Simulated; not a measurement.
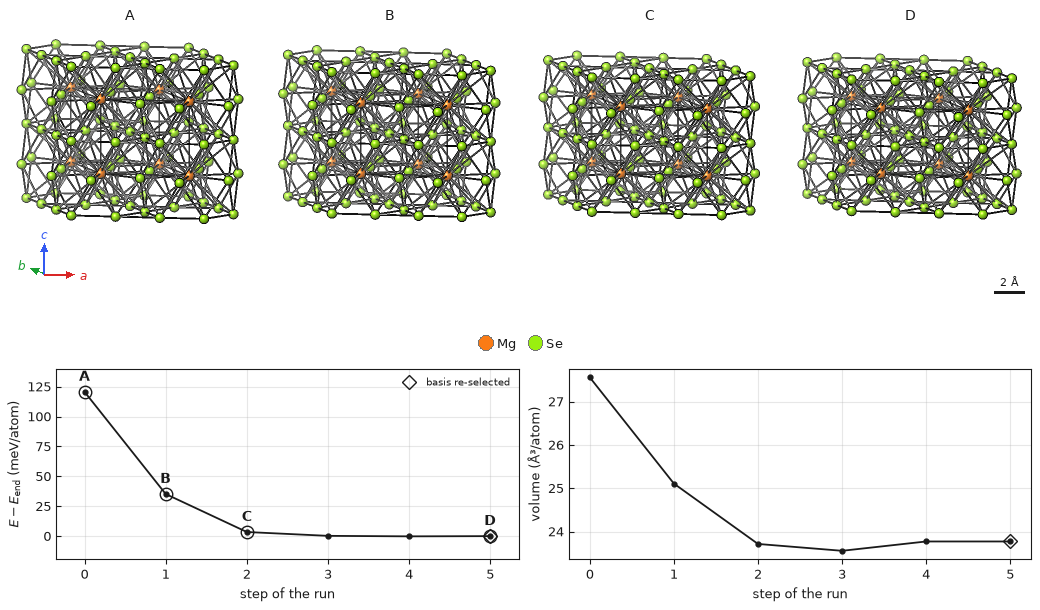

Frames of a relaxation of a crystal of MgSe₅ (a generated structure, set up in P6/mmm) (coarse preliminary run), marked on the history of the run. Style: ball-and-stick. Shown: the cell of the calculation, slightly off an axis.

Theory: DFT PBE, scalar-relativistic, plane waves, PAW. Set-up: plane-wave cutoff 420 eV; k-point mesh 3 × 3 × 4; occupations gaussian; smearing width 0.1 eV; no spin polarisation; cell and atoms relaxed; force threshold 0.04 eV/Å; at most 70 steps.

Describe the path.

Over 4 accepted moves (5 points after the start) the energy falls by 121 meV per atom. All forces vanish by symmetry, so only the cell relaxes. The pressure goes from −5.89 to 0.08 GPa. The SCF was repeated once at an unchanged geometry on a basis and grid sized afresh for the cell, which shifted the energy by 0.2 meV per atom at most. The atoms keep their places relative to the cell (all moves are under 0.005 Å). The drawn cell changes as follows: a = b 6.119 → 6.046 Å (−1.2 %), c 5.099 → 4.506 Å (−11.6 %); the volume changes by −13.7 %. Near-neighbour distances that change, for instance: Se–Se 3.102 → 2.850 Å, Mg–Se 3.983 → 3.770 Å, Mg–Se 3.533 → 3.490 Å, Se–Se 3.060 → 3.023 Å. The space group stays P6/mmm (No. 191). Energy changes below include the shifts from bases selected anew. From step 0 to 1: volume −8.9 %, energy −85.4 meV per atom. From step 1 to 2: volume −5.6 %, energy −31.8 meV per atom. From step 2 to 5: volume +0.2 %, energy −3.4 meV per atom.

| step | E − E(0), meV/atom | pressure, GPa | volume, Å³/atom | note |
| --- | --- | --- | --- | --- |
| 0 | 0.00 | -5.89 | 27.558 |  |
| 1 | -85.39 | -2.97 | 25.107 |  |
| 2 | -117.15 | -0.08 | 23.713 |  |
| 3 | -120.36 | 0.55 | 23.555 |  |
| 4 | -120.78 | 0.08 | 23.770 |  |
| 5 | -120.59 | 0.08 | 23.770 | same geometry, new basis |

Timing: the PBE cell relaxation behind this (6 atoms in its input) took 41 s on one thread of Intel Xeon at 2.7 GHz, with a peak memory of 0.46 GiB. The command was `dft run input.yaml --threads 1 --pin off --max-ram 2560MiB --backend cpu --events-out ev --progress --plain --runs-dir out`. The host was shared, and the program was a development build.
